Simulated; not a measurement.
**Single-point calculation, with input and output: CaF2**

System: CaF2 (3 atoms in the cell).
Method: DFT PBE, scalar-relativistic, plane waves, PAW, no spin polarisation.

It belongs to a series of runs on one base structure; here: bands on a fine mesh, Fermi surface.

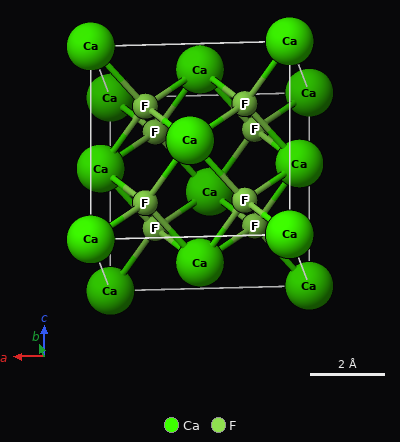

Fig. 1: The structure (ball-and-stick view of the cell 4 times as large as that of the calculation, set on its symmetry axes, seen at an oblique angle). An atom can appear more than once, as a periodic image.

Input:
```yaml
crystal:
  lattice:
    - [0.0, 2.7312487411, 2.7312487411]
    - [2.7312487411, 0.0, 2.7312487411]
    - [2.7312487411, 2.7312487411, 0.0]
  atoms:
    - { symbol: Ca, position: [0.0, 0.0, 0.0] }
    - { symbol: F, position: [0.25, 0.25, 0.25] }
    - { symbol: F, position: [0.75, 0.75, 0.75] }
basis:
  ecutwfc: 420
  ecutrho_ratio: 4
kpoints:
  mp_grid: { grid: [10, 10, 10] }
hamiltonian:
  xc: pbe
scf:
  occupations: { method: gaussian, width: 0.05 }
output:
  forces: true
  stress: true
  eigenvalues: true
  eigenstates:
    nscf_kmesh: { grid: [20, 20, 20] }
    de_dk: true
    e_range: [-2.5, 9.799178851288]
  write_density: true
  write_potential: true
  elf: true
  volumetric_format: npy
```

Launched with:
```bash
dft run input.yaml --threads 4 --pin off --max-ram 9216MiB --backend cpu --events-out ev --progress --plain --runs-dir out
```

Output:
```
Engine: dft, aarch64-unknown-linux-gnu
Pseudopotentials: kind: paw
Pseudopotential: Ca, paw, valence charge 10, recommended cutoff 420 eV (normal), Ca.paw
Pseudopotential: F, paw, valence charge 7, recommended cutoff 420 eV (normal), F.paw
Functional definition: PBE
  parameter kappa = 0.804
  parameter beta = 0.06672455060314922
  exchange = pbe_x(kappa = kappa, mu = beta*pi^2/3)
  correlation = pbe_c(beta = beta)
Crystal: 3 atoms, lattice volume = 40.749 Å³
Basis set: ecut = 420 eV, 821 PW (Γ), exchange–correlation on 54×54×54 points (8 copies of the dense FFT grid, shifted against one another)
Bands: 16, of which v1, the nominal top of the filled ones, is band 12 counted from 1 (11 counted from 0)
Symmetry: 48 space group operations
Space group: Fm-3m (ITA 225), of the structure as read, at distance tolerance 3.4e-5 Å
k-points: 47 of 1000
Non-local potential: Ca, projectors of the file, l = 0: 3, l = 1: 2, l = 2: 2
Non-local potential: F, projectors of the file, l = 0: 2, l = 1: 2, l = 2: 1
PAW form: soft (Blöchl's): semilocal exchange-correlation on the pseudo side does not see the compensation charge
PAW one-centre angular grid: Ca, 110 points (default); XC on 64 Gauss nodes
PAW one-centre angular grid: F, 110 points (default); XC on 64 Gauss nodes
Initial density: superposition of atomic densities (neutral atoms: chi_scale 0, normalization atom), corrected by the library's trained network
Initial wavefunctions: pseudopotential atomic-orbital guess
Functional: x = pbe(κ = 0.804, μ = 0.2195149727645171), c = pbe(β = 0.06672455060314922)
SCF iter   1: F=—  HF=-3439.803517 eV  |F-HF|=—  |Δ(HF+E_count)|=         —  Δρ=9.50e-4  dr2=2.40e-4  ethr=1.77e-3  ⟨swp⟩=6.8  Hψ=4648  notcnv=0
preconditioner: auto → none  [insulator: Δε(μ)=7.305 eV  Ē_g=18.424 eV  σ=0.050 eV  W_gap=1.00  n_scr=14 (ndim 8)  ℏωp=27.3 eV  f_vac=0.118  D(μ)=0.00/eV (n_scr^D=0)  ε∞_Penn≈3.2]
SCF iter   2: F=—  HF=-3439.803864 eV  |F-HF|=—  |Δ(HF+E_count)|=   3.47e-4  Δρ=1.22e-3  dr2=4.42e-4  ethr=1.00e-6  ⟨swp⟩=2.1  Hψ=1692  notcnv=0
SCF iter   3: F=—  HF=-3439.803780 eV  |F-HF|=—  |Δ(HF+E_count)|=   8.38e-5  Δρ=4.13e-4  dr2=5.64e-5  ethr=1.00e-6  ⟨swp⟩=2.0  Hψ=1034  notcnv=0
SCF iter   4: F=—  HF=-3439.803548 eV  |F-HF|=—  |Δ(HF+E_count)|=   2.32e-4  Δρ=7.26e-5  dr2=1.30e-6  ethr=2.35e-7  ⟨swp⟩=2.0  Hψ=1168  notcnv=0
SCF iter   5: F=—  HF=-3439.803555 eV  |F-HF|=—  |Δ(HF+E_count)|=   6.74e-6  Δρ=2.29e-5  dr2=1.41e-7  ethr=5.43e-9  ⟨swp⟩=2.5  Hψ=1294  notcnv=0
SCF iter   6: F=—  HF=-3439.803555 eV  |F-HF|=—  |Δ(HF+E_count)|=   2.25e-8  Δρ=7.15e-6  dr2=1.65e-8  ethr=5.86e-10  ⟨swp⟩=2.3  Hψ=1120  notcnv=0
SCF iter   7: F=—  HF=-3439.803555 eV  |F-HF|=—  |Δ(HF+E_count)|=   1.82e-9  Δρ=2.64e-6  dr2=2.58e-9  ethr=6.89e-11  ⟨swp⟩=2.1  Hψ=954  notcnv=0
SCF iter   8: F=—  HF=-3439.803555 eV  |F-HF|=—  |Δ(HF+E_count)|=  6.99e-10  Δρ=9.77e-7  dr2=3.66e-10  ethr=1.07e-11  ⟨swp⟩=2.2  Hψ=946  notcnv=0
SCF iter   9: F=—  HF=-3439.803555 eV  |F-HF|=—  |Δ(HF+E_count)|=  1.07e-10  Δρ=3.24e-7  dr2=3.98e-11  ethr=1.53e-12  ⟨swp⟩=2.5  Hψ=1117  notcnv=0
SCF iter  10: F=-3439.803555 eV  HF=-3439.803555 eV  |F-HF|=1.36e-12  |Δ(HF+E_count)|=  1.32e-11  Δρ=5.81e-9  dr2=8.27e-15  ethr=1.00e-12  ⟨swp⟩=5.3  Hψ=3127  notcnv=0
SCF 1 converged in 10 iterations: F = -3439.803555 eV  dr2 = 8.27e-15
  greatest PAW one-centre occupation: 0.995 electrons in one spin orbital (limit 2), on the Ca atom at site 0 (counted from 0), in its partial waves of l = 0
```

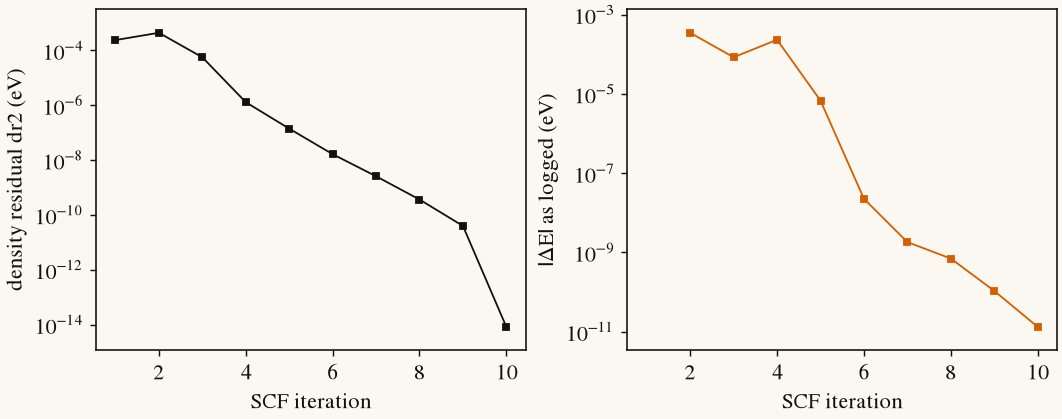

Fig. 2: Convergence of the self-consistent field: density residual dr2 and size of the energy change against the SCF iteration. The residual falls almost steadily, with no more than small rises.

```
NSCF: frozen V_eff on 256 k-points
SCF converged after 10 iterations
Free energy (F): -3439.803555 eV
Harris-Foulkes:  -3439.803555 eV  (|F-HF|=1.36e-12)
Internal energy: -3439.803555 eV  (E = F + TS)
E sigma→0 (E₀):  -3439.803555 eV
Fermi energy:    6.973549 eV
--- Per-component energies (eV) ---
  E_band       = -186.540318
  E_kinetic    = 694.010044
  E_local      = -1788.929932  (includes V_loc(G=0)·N_el)
  E_nonlocal   = 210.137179
  E_hartree    = 636.866773
  E_xc         = -299.057671
  E_vxc        = -378.624609  (∫ρ·V_xc dr)
  E_paw        = -1259.592449  (= ΣΔE_a)
  E_vpaw       = -196.870650  (= ΣTr[D̂ρ^β])
  E_aug_tail   = 0.004107  (compensation charges beyond the density's cutoff)
  E_ewald      = -1633.241606
  E_smearing   = -0.000000  (= −TS)
  E_closure    = 0.000000  (closes the sum)
  Σ components = -3439.803555   (vs F -3439.803555, Δ=0.00e0)
--- Forces (eV/Å), atoms counted from 1 ---
  atom   1  Ca    -0.00000000     0.00000000     0.00000000
  atom   2  F     -0.00000000     0.00000000    -0.00000000
  atom   3  F     -0.00000000     0.00000000    -0.00000000
  max |Σ_I F_I| component: 8.10e-18 eV/Å
--- Stress (GPa, compression-positive) ---
        2.180821      -0.000000      -0.000000
       -0.000000       2.180821      -0.000000
        0.000000      -0.000000       2.180821
  P = ⅓ Tr σ = 2.1808 GPa (21.808 kbar)
--- Band table (eV; the first three rows and the last of 47) ---
  k-point 0: bands = ["-32.7098", "-16.6022", "-15.8347", "-13.6482", "-13.6482", "-13.6482", "1.2211", "1.2211", "1.2211", "3.0693", "3.0693", "3.0693", "10.6229", "12.4937", "12.4937", "14.5466"]
  k-point 1: bands = ["-32.7066", "-16.6291", "-15.8593", "-13.6522", "-13.6522", "-13.6038", "1.2669", "1.2669", "1.3043", "2.9495", "3.0225", "3.0225", "10.8847", "12.5148", "12.5148", "14.4470"]
  k-point 2: bands = ["-32.6984", "-16.6848", "-15.9403", "-13.6626", "-13.6626", "-13.4838", "1.3921", "1.3921", "1.5179", "2.6679", "2.8976", "2.8976", "11.5413", "12.5697", "12.5697", "14.2416"]
  k-point 46: bands = ["-32.6658", "-16.7024", "-16.4630", "-13.7536", "-13.4338", "-13.2033", "0.9660", "1.3105", "2.0900", "2.4855", "3.0357", "3.2456", "11.7340", "13.1035", "13.1106", "13.4494"]
--- Fermi surface from the table of eigenstates not read: on its mesh, or on one of the eight of every second point, the electrons fill whole bands (an insulator's do; a metal wants a denser output.eigenstates.nscf_kmesh) ---
```

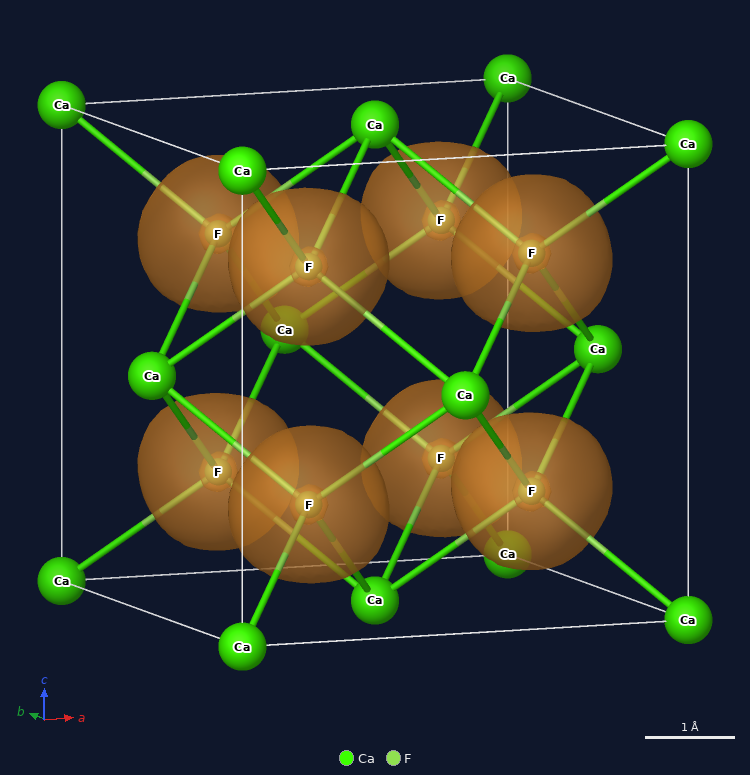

Fig. 3: Isosurface of the ELF at 0.6 (orange), seen slightly off an axis. Core shells and regions of very low density are left out. Sticks mark near contacts. The outline is the cell set on symmetry axes. Values along the shortest contacts: Core electrons are frozen (PAW), so the fields are smoothed inside the atomic spheres.

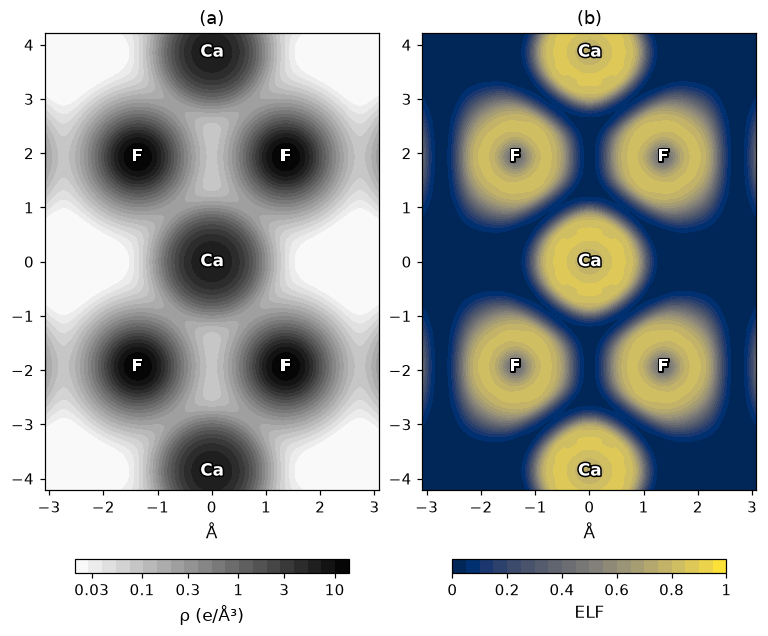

Fig. 4: (a) valence electron density; (b) ELF on the (011) plane of the conventional cell. Away from the nuclei the density in this plane falls to 0.006 e/Å³ at its lowest. The strong features right at Ca lie inside the PAW spheres (semicore, d or f shells) and say nothing about bonding.

Key numbers:

```tsv
quantity	value
outcome	converged
space group (tolerance 0.01 Å)	Fm-3m (225)
electrons treated	24
free energy	−3439.8036 eV
Fermi energy	6.974 eV
gap on the k-point mesh	7.30 eV
pressure	2.18 GPa
largest force (length of the vector)	under 0.001 eV/Å
hardware	4 threads of Arm Neoverse V1, 24 GiB of memory available, shared host
wall time	2.2 s (CPU time 7.9 s)
peak memory	0.37 GiB
```
